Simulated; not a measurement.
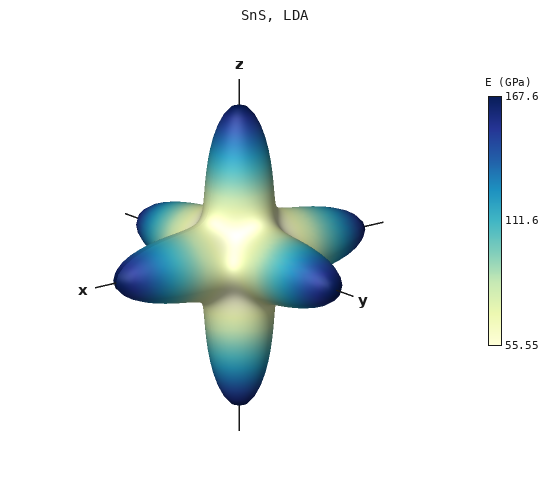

**Figure.** Young's modulus as a surface whose radius and colour give its value in each direction for SnS, space group Fm-3m (No. 225) (cell built by us, not taken from a database).

Over all directions E runs from 56 to 168 GPa, a ratio of 3.0, a strong anisotropy. E is 168 GPa along x, y and z alike, and 56 GPa along the body diagonal x + y + z. The Hill averages are K = 67 GPa and G = 36 GPa, Poisson's ratio 0.27; K/G = 1.85.

Method: elastic stress-strain coefficients at zero temperature from small strains of the given cell, Voigt order xx yy zz yz xz xy, Cartesian axes of the cell vectors; plane waves with PAW datasets, Γ-centred k mesh. Level: LDA, no spin polarisation.

```tsv
setting	value
wave cutoff	420 eV
k mesh	8×8×8
occupations	fixed
ions	relaxed
strain amplitude	0.002
```

Starting cell:
```
CELL_PARAMETERS angstrom
0.00000 2.84000 2.84000
2.84000 0.00000 2.84000
2.84000 2.84000 0.00000
ATOMIC_POSITIONS crystal
Sn 0.00000 0.00000 0.00000
S 0.50000 0.50000 0.50000
```

Input file:
```
crystal:
  lattice:
    - [0.0, 2.84, 2.84]
    - [2.84, 0.0, 2.84]
    - [2.84, 2.84, 0.0]
  atoms:
    - { symbol: Sn, position: [0.0, 0.0, 0.0] }
    - { symbol: S, position: [0.5, 0.5, 0.5] }
basis:
  ecutwfc: 420
kpoints:
  mp_grid: { grid: [8, 8, 8] }
hamiltonian:
  xc: lda
scf:
  occupations: { method: fixed }
output:
  forces: true
  stress: true
  eigenvalues: true
elastic:
  mode: relaxed_ion
  stencil: two_point
```

Command:
```bash
dft run input.yaml --threads 1 --pin off --max-ram 1228MiB --backend cpu --events-out ev --progress --plain --runs-dir out
```

Run time: the LDA elastic-constant run behind this (2 atoms in its input) took 21 s of wall time on one thread (processor not recorded). The program was a development build.
